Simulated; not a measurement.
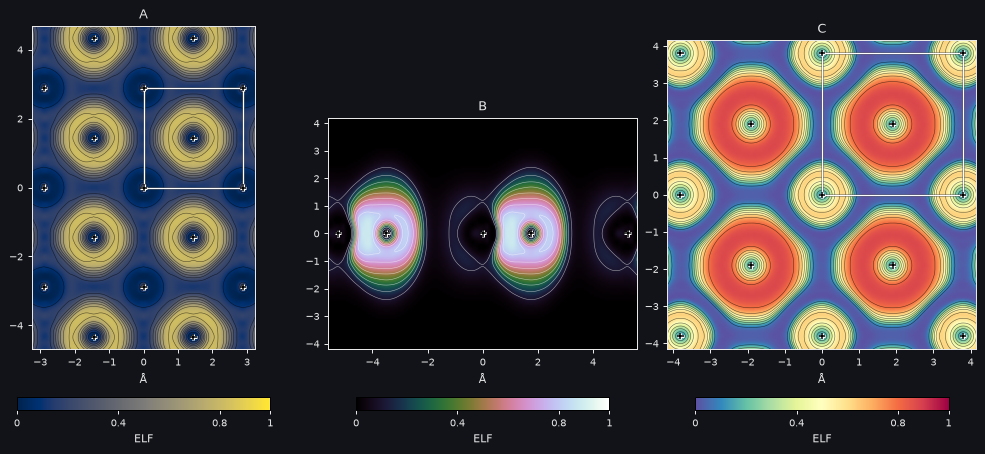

The electron localisation function of 3 systems, each on a plane through atoms (crosses mark nuclei in the plane).

These are results of DFT, r2SCAN, plane waves, PAW, not measurements.

System 1: AlN (slab), the (110) plane of the calculation cell, a cut from vacuum to vacuum. Started from the honeycomb monolayer prototype, which need not be the ambient phase; changed on purpose from its base cell (uniaxial x strain -3.0%).

```
Al N
1.0
     3.01111    0.00000    0.00000
    -1.50556    2.68835    0.00000
     0.00000    0.00000   24.60000
Al N
1 1
Direct
  0.33546 0.67092 0.33333
  0.66454 0.32908 0.33333
```

System 2: NaCl, the (001) plane of the conventional cell. Space group I4/mmm; started from the rocksalt prototype, which need not be the ambient phase; changed on purpose from its base cell (epitaxial xy strain -4.0%); computed pressure about 2 GPa in this cell.

```
Na Cl
1.0
     2.69059   -2.69059    0.00000
     2.69059    2.69059    0.00000
     0.00000    0.00000    5.70355
Na Cl
2 2
Direct
  0.00000 0.00000 0.00000
  0.50000 0.50000 0.50000
  0.50000 0.50000 0.00000
  0.00000 0.00000 0.50000
```

System 3: GaN, the (001) plane of the conventional cell. Space group I4/mmm; started from the rocksalt prototype, which need not be the ambient phase; changed on purpose from its base cell (epitaxial xy strain -3.0%); computed pressure about 9 GPa in this cell.

```
CELL_PARAMETERS angstrom
2.04526 -2.04526 0.00000
2.04526 2.04526 0.00000
0.00000 0.00000 4.35399
ATOMIC_POSITIONS crystal
Ga 0.00000 0.00000 0.00000
Ga 0.50000 0.50000 0.50000
N 0.50000 0.50000 0.00000
N 0.00000 0.00000 0.50000
```

Which map belongs to which system?

Panel A is system 3, GaN: the plane holds Ga and N. Ga–N (2.05 Å): the ELF peaks at about 0.85 in the valence shell of N, 0.7 Å from its nucleus, and is about 0.40 at the midpoint. Panel B is system 1, AlN: the plane holds Al and N. Al–N (1.76 Å): the ELF peaks at about 0.90 in the valence shell of N, 0.7 Å from its nucleus, and is about 0.90 at the midpoint. Panel C is system 2, NaCl: the plane holds Na and Cl. Na–Cl (2.69 Å): the ELF peaks at about 0.90 in the valence shell of Cl, 0.8 Å from its nucleus, and falls to about 0 next to Na (a closed-shell, largely ionic contact).

Run times: 3 timed runs behind this (r2SCAN single point; inputs of 2 atoms) took 1.9 to 9.6 s of wall time each, on 2 threads of AMD EPYC 7R13 (Zen 3). Launch command of the longest: `dft run input.yaml --threads 2 --pin off --max-ram 29491MiB --backend cpu --events-out ev --progress --plain --runs-dir out`. The hosts were shared with other jobs. The program was a development build.
